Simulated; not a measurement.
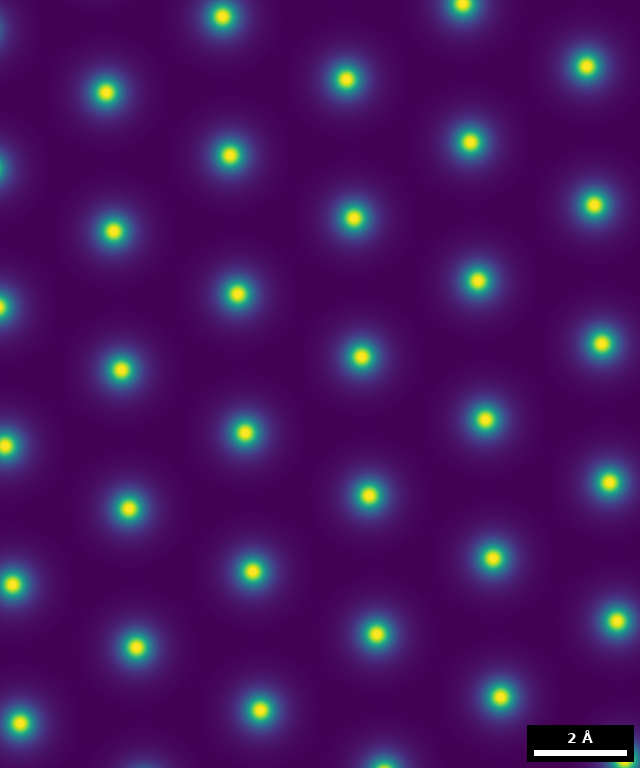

Projected-potential map of a crystal. Computed as the sum of neutral-atom potentials (tabulated electron scattering factors, B = 0.8 Å²) projected along the beam and smoothed by 0.25 Å; brighter is more positive.

Give the net of the columns and its spacings.

The pattern repeats on a hexagonal net with a repeat of 3.0 Å.

What is the plane group of the image?

p6mm: sixfold points with mirror lines through them.

How many columns does the smallest repeating cell hold, and how many levels of brightness?

1 column in the primitive cell of 8.0 Å², all of one brightness.

The crystal is LuSb (Pm-3m, No. 221) seen along [111]. Structure used: the geometry relaxed (final pressure about -2.3 GPa) with the program, DFT, PAW plane waves, pbesol+U; the starting structure was generated, so it need not be a known form of this composition.

Cost: the run behind this (2 atoms in its input) took 7.3 s (wall time) on 2 threads (processor not recorded). The command was `dft run input.yaml --threads 2 --pin off --max-ram 3584MiB --backend cpu --events-out ev --progress --plain --runs-dir out`. The program was a development build.
